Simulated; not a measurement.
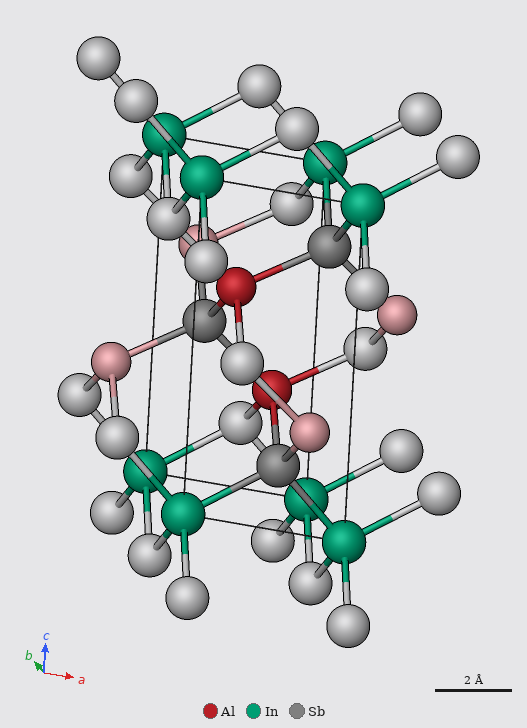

An orthographic ball-and-stick view of the structure, slightly off an axis. The lines enclose the cell (the run's own, in a reduced setting); boundary atoms appear with their images. Atoms of adjacent cells appear where they bond to atoms in the box, in fainter colours.

```
CELL_PARAMETERS angstrom
0.00000 -4.49075 0.00000
4.49075 0.00000 0.00000
-2.24537 2.24537 9.55460
ATOMIC_POSITIONS crystal
Al 0.66992 0.66992 0.33985
Al 0.33008 0.33008 0.66015
In 0.00000 0.00000 0.00000
Sb 0.59091 0.09091 0.18181
Sb 0.25000 0.75000 0.50000
Sb 0.90909 0.40909 0.81819
```

Setup: DFT PBEsol, scalar-relativistic, plane waves, PAW; plane waves up to 420 eV, k-points about 0.16 Å⁻¹ apart, Gaussian smearing of 0.02 eV, no spin polarisation.

What charge does Bader's analysis assign to each element?

Al +1.58 e; In +0.43 e; Sb -1.56 to -1.01 e.

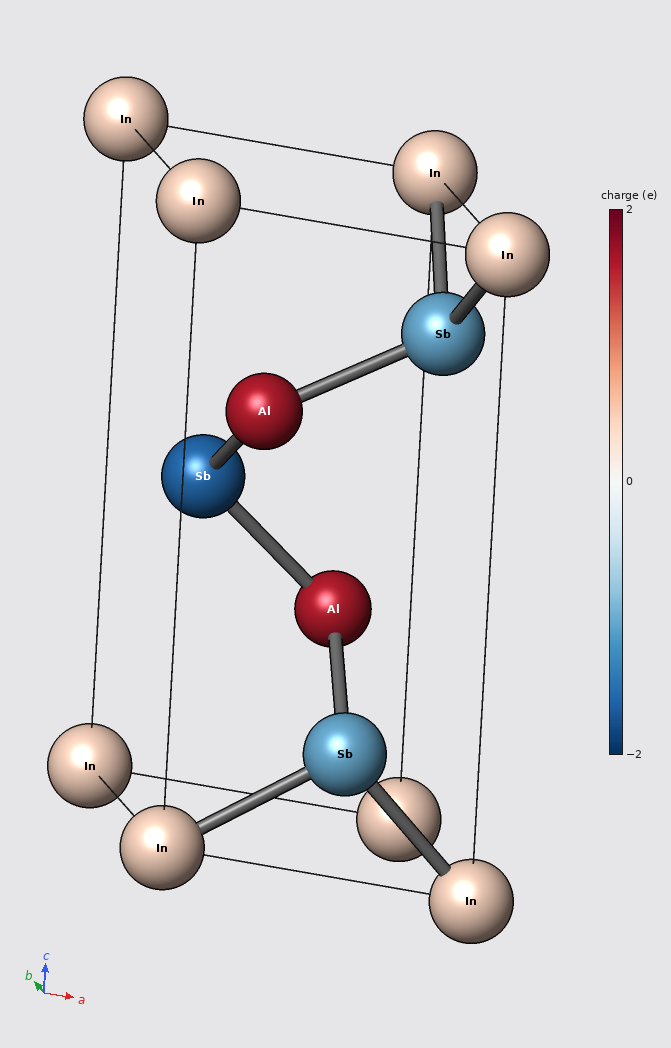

The atoms coloured by those charges.

Origin of the cell: a structure type filled with these elements by a generator (whether the compound takes this form wasn't checked). Earlier steps of the study, as a rule a relaxation of our own, may have changed the cell and positions, so they can lie some per cent off the listed ones. It was run through an electronic-structure code as a DFT input.

Time and hardware: the PBEsol single point behind this (6 atoms in its input) took 19 min of wall time on one thread of Intel Xeon at 2.5 GHz (Skylake/Cascade Lake), with a peak memory of 2.4 GiB. Launch command: `dft run input.yaml --threads 1 --pin off --max-ram 2560MiB --backend cpu --events-out ev --progress --plain --runs-dir out`. The host was shared, so the time is rough. The program was a development build.
